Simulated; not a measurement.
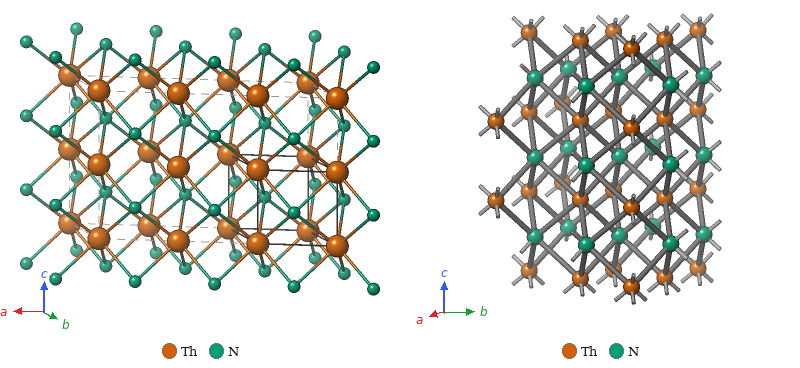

Left: the structure. Right: its underlying net. Nodes are coloured by element. Short stubs are edges that leave the cut-out.

ThN (space group P-6m2, No. 187): the geometry relaxed at fixed volume with DFT PBEsol, scalar-relativistic, plane waves, PAW; the starting structure was generated, so it need not be a known form of this composition.

Bonds are taken as N–Th below 2.9 Å; no other contact counts. Atoms with one bond or none are removed and atoms with two bonds are replaced by edges, until no such atom is left.

The result is a uninodal 6-connected, three-periodic net: Th and N are 6-connected nodes. It is the acs net, known from WC. It is a single net, without interpenetration.

```tsv
node	links	point symbol	coordination sequence
Th and N	6	4⁹·6⁶	6 20 42 74 114 164
```

Cost: the PBEsol fixed-volume relaxation behind this (2 atoms in its input) took 14 s on 4 threads (processor not recorded). The program was a development build.
